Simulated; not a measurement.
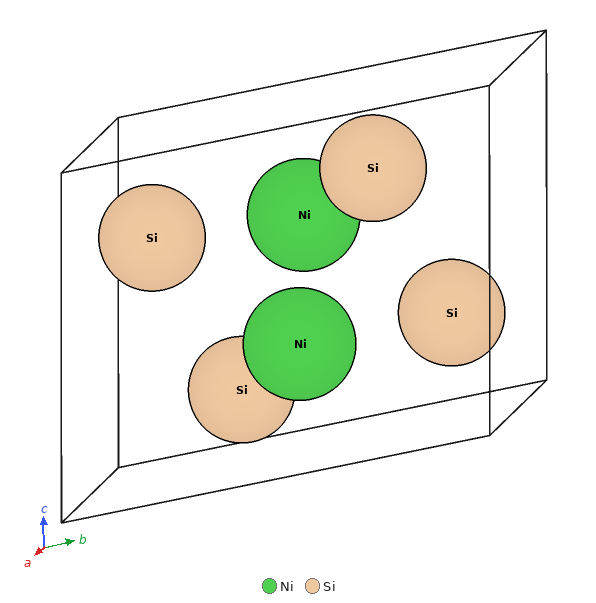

The image is a spheres-only drawing of a crystal, viewed slightly off an axis. Lines trace the edges of the simulation cell.

```yaml
crystal:
  lattice:
    - [0.00235, 3.31359, -0.00636]
    - [5.27970, -1.65307, -0.00591]
    - [0.87423, 0.00913, -4.45214]
  atoms:
    - { symbol: Ni, position: [0.24163, 0.46495, 0.64426] }
    - { symbol: Ni, position: [0.78311, 0.52736, 0.34510] }
    - { symbol: Si, position: [0.40164, 0.83174, 0.29843] }
    - { symbol: Si, position: [0.57027, 0.15477, 0.70806] }
    - { symbol: Si, position: [0.14223, 0.30669, 0.16845] }
    - { symbol: Si, position: [0.86216, 0.70984, 0.81452] }
```

The calculation used an electronic-structure code, DFT, PAW plane waves, r2SCAN, with a basis cut at 500 eV, k-point mesh 6×4×4, Fermi-Dirac smearing of 0.1 eV, no spin polarisation (a spin-restricted run, not always the ground state). The pressure of the cell is 12 GPa.

What does a Bader analysis give?

Si +0.34 to +0.54 e; Ni -0.87 to -0.79 e.

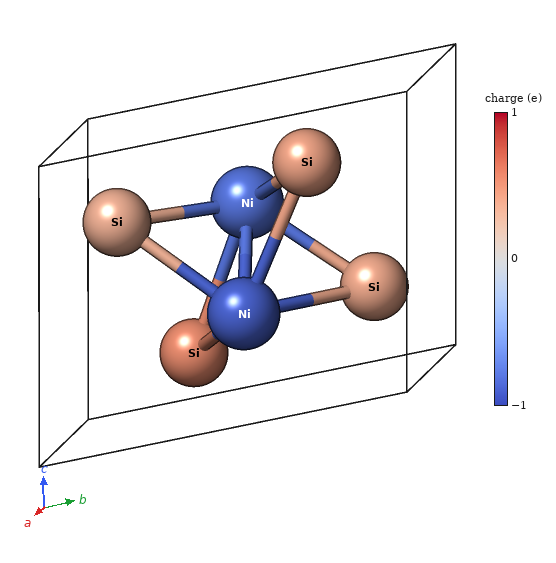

The atoms coloured by those charges.

The model is a generated cell, made by substituting some atoms of a known structure, with the atoms shaken; its atoms and cell weren't optimised. It was run through an electronic-structure code as a DFT input.

At this level of theory the cell isn't at rest (compressed, at 12 GPa and force components up to 4.3 eV/Å), so its distances can differ from those at equilibrium, the more so the softer the solid.

The run behind this (6 atoms in its input) needed 48 s of wall time on 2 threads (processor not recorded). The program was a development build.
